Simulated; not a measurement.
The cell of HfO2 in space group P4_2/nmc. Origin of the cell: the end point of a relaxation with DFT, PAW plane waves, pbe; the starting structure was generated, so it need not be a known form of this composition.

```yaml
crystal:
  lattice:
    - [3.60454, 0.00000, 0.00000]
    - [0.00000, 3.60454, 0.00000]
    - [0.00000, 0.00000, 5.26482]
  atoms:
    - { symbol: O, position: [0.00000, 0.50000, 0.19320] }
    - { symbol: O, position: [0.00000, 0.50000, 0.69320] }
    - { symbol: O, position: [0.50000, 0.00000, 0.30680] }
    - { symbol: O, position: [0.50000, 0.00000, 0.80680] }
    - { symbol: Hf, position: [0.00000, 0.00000, 0.00000] }
    - { symbol: Hf, position: [0.50000, 0.50000, 0.50000] }
```

Bond valence s = exp((R0 − d)/b), R0 fitted to published crystal structures with b = 0.37 Å, summed over all anions within 5 Å; R0 in Å: Hf4+–O 1.921.

Calculate the bond-valence sums (anions within 5 Å).

Answer.
```csv
site,"x, y, z",formal valence,bond-valence sum,difference
O1,"0.000, 0.500, 0.193",−2,1.88,-0.12
Hf1,"0.000, 0.000, 0.000",+4,3.76,-0.24
```

The global instability index (root mean square of the differences over all atoms) is 0.17 v.u.: moderate strain, common in real structures. Cells relaxed with PBE tend to have slightly long bonds, which would lower such sums; a cell held at other lengths needn't follow.

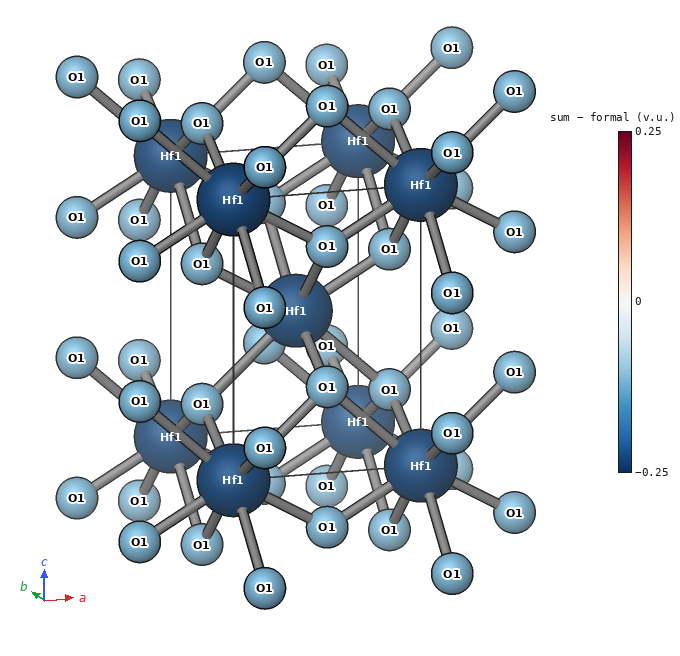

Atoms coloured by sum less the size of the formal valence, view slightly off an axis.

Run time: the run behind this (6 atoms in its input) took 43 s on 2 threads (processor not recorded). The command was `dft run input.yaml --threads 2 --pin off --max-ram 2560MiB --backend cpu --events-out ev --progress --plain --runs-dir out`. The program was a development build.
